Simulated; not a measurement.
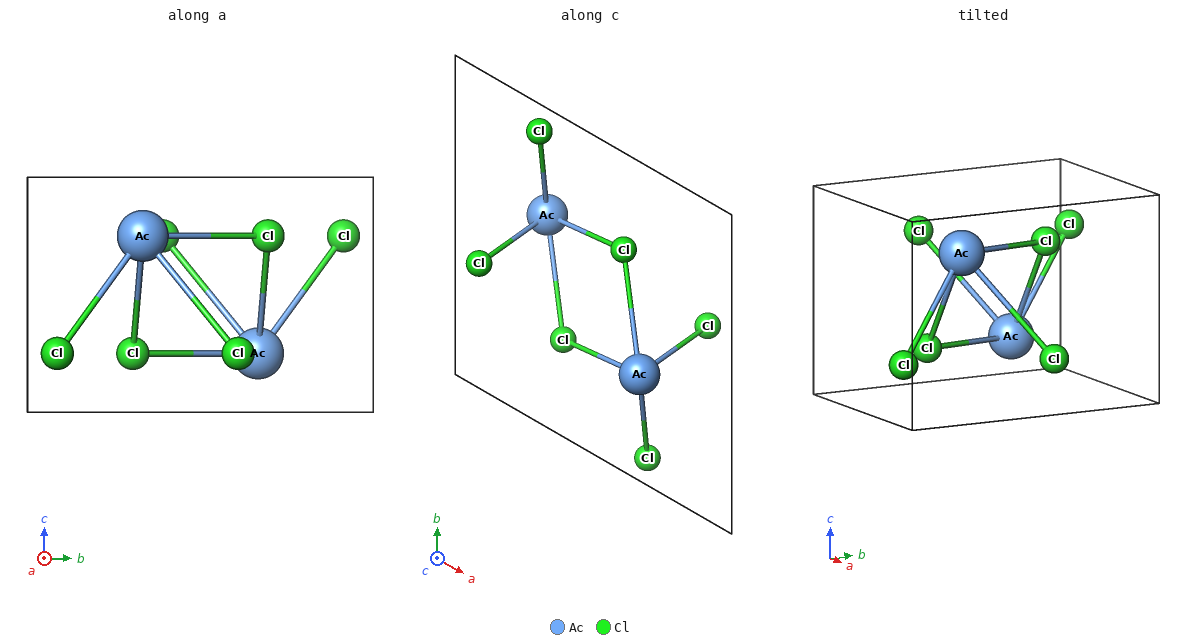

The crystal in a ball-and-stick representation, seen along the a axis, along the c axis and slightly off an axis. The edges of the conventional unit cell are marked. Cell: a = 7.733 Å, b = 7.733 Å, c = 4.552 Å, α = 90.00°, β = 90.00°, γ = 120.00°.

Notes on the structure:

The stoichiometry is AcCl₃. The structure has P6_3/m (No. 176) symmetry and a primitive hexagonal lattice. The cell has 8 atoms, namely 2 Ac, 6 Cl. Every Ac atom has nine Cl at about 3.0 Å as neighbours. About every Cl there are three Ac in a trigonal pyramidal arrangement at about 3.0 Å. The bonds build a three-dimensional framework.

Origin of the cell: a structure type known for this compound. The geometry comes from a coarse first relaxation with DFT PBE, scalar-relativistic, plane waves, PAW.

Cost: the PBE fixed-volume relaxation behind this (8 atoms in its input) took 10 s on 8 threads of Arm Neoverse V2, with a peak memory of 1.6 GiB. The host was shared, so the time is rough. The program was a development build.
